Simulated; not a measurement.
This input was run:

```yaml
crystal:
  lattice:
    - [4.12095, 0.0, 0.0]
    - [-2.06047, 3.56885, 0.0]
    - [0.0, 0.0, 2.65479]
  atoms:
    - { symbol: Si, position: [0.33333, 0.66667, 0.5] }
    - { symbol: Si, position: [0.66667, 0.33333, 0.5] }
hamiltonian:
  xc: rpbe
  pseudopotentials: { kind: paw }
kpoints:
  mp_grid: { grid: [8, 8, 10] }
  band_path:
    path:
      - [[0.0, 0.0, 0.0], [0.5, 0.0, 0.0], [0.3333333333, 0.3333333333, 0.0], [0.0, 0.0, 0.0], [0.0, 0.0, 0.5], [0.5, 0.0, 0.5], [0.3333333333, 0.3333333333, 0.5], [0.0, 0.0, 0.5]]
      - [[0.5, 0.0, 0.5], [0.5, 0.0, 0.0]]
      - [[0.3333333333, 0.3333333333, 0.0], [0.3333333333, 0.3333333333, 0.5]]
    npoints: 14
scf:
  occupations: { method: fermi_dirac, width: 0.05 }
  n_extra_bands: 6
output:
  forces: true
  stress: true
  eigenvalues: true
  fatbands: false
```

System: Si, space group P6/mmm (No. 191), 2 atoms in the cell.

Method: RPBE, built-in PAW, no spin polarisation, no spin-orbit coupling, 8×8×10 k mesh, 420 eV cutoff, Fermi-Dirac smearing of 0.05 eV.

What does the calculation give for the electronic structure? The path is Γ–M–K–Γ–A–L–H–A|L–M|K–H.

A metal: 2 bands cross the Fermi level along this path. Bands cross the Fermi level on M–K, K–Γ, Γ–A, A–L, H–A, L–M and K–H, and not on Γ–M and L–H. At Γ the nearest levels lie 2.73 eV below and 1.23 eV above the Fermi level.

The PAW data sets were made with another functional. The cell was built by a generator and needn't be a form met in nature.

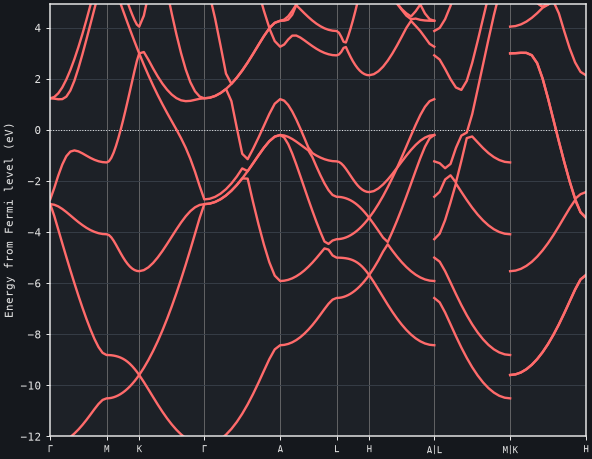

Band structure. Energies are counted from the Fermi level.

The RPBE band structure behind this (2 atoms in its input) needed 1.6 s (wall time) on 2 threads of Arm Neoverse V1, with a peak memory of 0.28 GiB. The command was `dft run input.yaml --threads 2 --pin off --max-ram 5632MiB --backend cpu --events-out ev --progress --plain --runs-dir out`. The host was shared, and the program was a development build.
